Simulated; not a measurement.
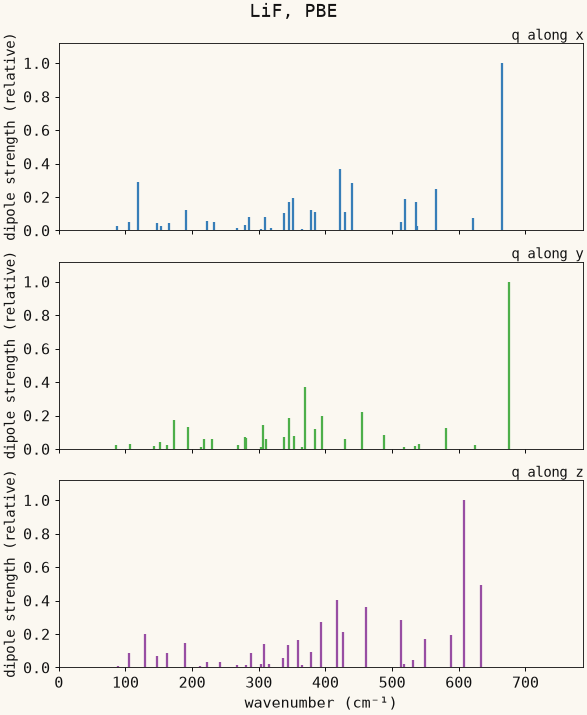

The picture above shows the polar optical modes, transverse and longitudinal, for each direction of approach to the zone centre for LiF, space group P1 (No. 1) (cell built by us, not taken from a database). Each panel is scaled to its strongest line.

Structure:
```yaml
crystal:
  lattice:
    - [5.25897, -0.00450, -0.00141]
    - [2.31676, 4.91994, 0.00363]
    - [1.97890, 1.55397, 4.88850]
  atoms:
    - { symbol: Li, position: [0.76402, 0.99333, 0.16313] }
    - { symbol: Li, position: [0.63156, 0.33924, 0.52831] }
    - { symbol: Li, position: [0.29850, 0.90480, 0.48540] }
    - { symbol: Li, position: [0.19935, 0.14591, 0.83771] }
    - { symbol: Li, position: [0.37162, 0.62409, 0.13267] }
    - { symbol: Li, position: [0.85793, 0.72502, 0.83708] }
    - { symbol: F, position: [0.68492, 0.66358, 0.23546] }
    - { symbol: F, position: [0.50601, 0.81468, 0.76814] }
    - { symbol: F, position: [0.09953, 0.95888, 0.21985] }
    - { symbol: F, position: [0.90046, 0.08678, 0.75734] }
    - { symbol: F, position: [0.45493, 0.24392, 0.31041] }
    - { symbol: F, position: [0.23116, 0.49977, 0.72451] }
```

Calculation: optical phonons of an insulator on the approach to the zone centre along x, y and z with the field of polar modes, imaginary frequencies are negative; plane waves with PAW datasets. Level: PBE, no spin polarisation.

```csv
setting,value
wave cutoff,420 eV
k mesh,6×6×6
occupations,fixed
pressure,0 GPa
```

The computed values:

```json
{"at": "x", "frequency (cm⁻¹)": "86.6", "dipole strength ((D/Å)²/amu)": "0.521"}
{"at": "x", "frequency (cm⁻¹)": "105.5", "dipole strength ((D/Å)²/amu)": "0.993"}
{"at": "x", "frequency (cm⁻¹)": "119.1", "dipole strength ((D/Å)²/amu)": "5.75"}
{"at": "x", "frequency (cm⁻¹)": "147.9", "dipole strength ((D/Å)²/amu)": "0.823"}
{"at": "x", "frequency (cm⁻¹)": "153.4", "dipole strength ((D/Å)²/amu)": "0.515"}
{"at": "x", "frequency (cm⁻¹)": "165.6", "dipole strength ((D/Å)²/amu)": "0.9"}
{"at": "x", "frequency (cm⁻¹)": "191.5", "dipole strength ((D/Å)²/amu)": "2.35"}
{"at": "x", "frequency (cm⁻¹)": "212.5", "dipole strength ((D/Å)²/amu)": "0.076"}
{"at": "x", "frequency (cm⁻¹)": "222.5", "dipole strength ((D/Å)²/amu)": "1.14"}
{"at": "x", "frequency (cm⁻¹)": "232.3", "dipole strength ((D/Å)²/amu)": "1.05"}
{"at": "x", "frequency (cm⁻¹)": "247.0", "dipole strength ((D/Å)²/amu)": "0.083"}
{"at": "x", "frequency (cm⁻¹)": "267.4", "dipole strength ((D/Å)²/amu)": "0.297"}
{"at": "x", "frequency (cm⁻¹)": "279.8", "dipole strength ((D/Å)²/amu)": "0.626"}
{"at": "x", "frequency (cm⁻¹)": "285.3", "dipole strength ((D/Å)²/amu)": "1.57"}
{"at": "x", "frequency (cm⁻¹)": "302.6", "dipole strength ((D/Å)²/amu)": "0.214"}
{"at": "x", "frequency (cm⁻¹)": "309.5", "dipole strength ((D/Å)²/amu)": "1.56"}
{"at": "x", "frequency (cm⁻¹)": "318.9", "dipole strength ((D/Å)²/amu)": "0.302"}
{"at": "x", "frequency (cm⁻¹)": "337.3", "dipole strength ((D/Å)²/amu)": "2.06"}
{"at": "x", "frequency (cm⁻¹)": "345.0", "dipole strength ((D/Å)²/amu)": "3.34"}
{"at": "x", "frequency (cm⁻¹)": "351.9", "dipole strength ((D/Å)²/amu)": "3.77"}
{"at": "x", "frequency (cm⁻¹)": "364.8", "dipole strength ((D/Å)²/amu)": "0.212"}
{"at": "x", "frequency (cm⁻¹)": "379.0", "dipole strength ((D/Å)²/amu)": "2.42"}
{"at": "x", "frequency (cm⁻¹)": "384.6", "dipole strength ((D/Å)²/amu)": "2.18"}
{"at": "x", "frequency (cm⁻¹)": "421.5", "dipole strength ((D/Å)²/amu)": "7.22"}
{"at": "x", "frequency (cm⁻¹)": "429.8", "dipole strength ((D/Å)²/amu)": "2.17"}
{"at": "x", "frequency (cm⁻¹)": "440.3", "dipole strength ((D/Å)²/amu)": "5.53"}
{"at": "x", "frequency (cm⁻¹)": "513.7", "dipole strength ((D/Å)²/amu)": "0.952"}
{"at": "x", "frequency (cm⁻¹)": "519.4", "dipole strength ((D/Å)²/amu)": "3.73"}
{"at": "x", "frequency (cm⁻¹)": "536.0", "dipole strength ((D/Å)²/amu)": "3.39"}
{"at": "x", "frequency (cm⁻¹)": "537.5", "dipole strength ((D/Å)²/amu)": "0.525"}
{"at": "x", "frequency (cm⁻¹)": "565.3", "dipole strength ((D/Å)²/amu)": "4.89"}
{"at": "x", "frequency (cm⁻¹)": "620.6", "dipole strength ((D/Å)²/amu)": "1.44"}
{"at": "x", "frequency (cm⁻¹)": "665.1", "dipole strength ((D/Å)²/amu)": "19.7"}
{"at": "y", "frequency (cm⁻¹)": "85.9", "dipole strength ((D/Å)²/amu)": "0.511"}
{"at": "y", "frequency (cm⁻¹)": "106.9", "dipole strength ((D/Å)²/amu)": "0.709"}
{"at": "y", "frequency (cm⁻¹)": "142.2", "dipole strength ((D/Å)²/amu)": "0.354"}
{"at": "y", "frequency (cm⁻¹)": "152.1", "dipole strength ((D/Å)²/amu)": "1.01"}
{"at": "y", "frequency (cm⁻¹)": "161.6", "dipole strength ((D/Å)²/amu)": "0.585"}
{"at": "y", "frequency (cm⁻¹)": "172.3", "dipole strength ((D/Å)²/amu)": "3.97"}
{"at": "y", "frequency (cm⁻¹)": "194.1", "dipole strength ((D/Å)²/amu)": "2.98"}
{"at": "y", "frequency (cm⁻¹)": "213.8", "dipole strength ((D/Å)²/amu)": "0.284"}
{"at": "y", "frequency (cm⁻¹)": "217.6", "dipole strength ((D/Å)²/amu)": "1.42"}
{"at": "y", "frequency (cm⁻¹)": "229.5", "dipole strength ((D/Å)²/amu)": "1.39"}
{"at": "y", "frequency (cm⁻¹)": "247.9", "dipole strength ((D/Å)²/amu)": "0.037"}
{"at": "y", "frequency (cm⁻¹)": "268.5", "dipole strength ((D/Å)²/amu)": "0.593"}
{"at": "y", "frequency (cm⁻¹)": "279.7", "dipole strength ((D/Å)²/amu)": "1.67"}
{"at": "y", "frequency (cm⁻¹)": "280.8", "dipole strength ((D/Å)²/amu)": "1.46"}
{"at": "y", "frequency (cm⁻¹)": "302.9", "dipole strength ((D/Å)²/amu)": "0.296"}
{"at": "y", "frequency (cm⁻¹)": "306.3", "dipole strength ((D/Å)²/amu)": "3.35"}
{"at": "y", "frequency (cm⁻¹)": "311.2", "dipole strength ((D/Å)²/amu)": "1.32"}
{"at": "y", "frequency (cm⁻¹)": "337.2", "dipole strength ((D/Å)²/amu)": "1.63"}
{"at": "y", "frequency (cm⁻¹)": "344.6", "dipole strength ((D/Å)²/amu)": "4.32"}
{"at": "y", "frequency (cm⁻¹)": "352.7", "dipole strength ((D/Å)²/amu)": "1.85"}
{"at": "y", "frequency (cm⁻¹)": "365.3", "dipole strength ((D/Å)²/amu)": "0.209"}
{"at": "y", "frequency (cm⁻¹)": "369.9", "dipole strength ((D/Å)²/amu)": "8.56"}
{"at": "y", "frequency (cm⁻¹)": "384.0", "dipole strength ((D/Å)²/amu)": "2.75"}
{"at": "y", "frequency (cm⁻¹)": "395.1", "dipole strength ((D/Å)²/amu)": "4.56"}
{"at": "y", "frequency (cm⁻¹)": "429.5", "dipole strength ((D/Å)²/amu)": "1.41"}
{"at": "y", "frequency (cm⁻¹)": "454.3", "dipole strength ((D/Å)²/amu)": "5.1"}
{"at": "y", "frequency (cm⁻¹)": "487.1", "dipole strength ((D/Å)²/amu)": "1.95"}
```
(the first 60 of 99 rows)

The PBE phonon run behind this took 12 min on 4 threads of Arm Neoverse V1, with a peak memory of 2.4 GiB. Command: `dft run input.yaml --threads 4 --pin off --max-ram 8192MiB --backend cpu --events-out ev --progress --plain --runs-dir out`. The host was shared with other jobs. The program was a development build.
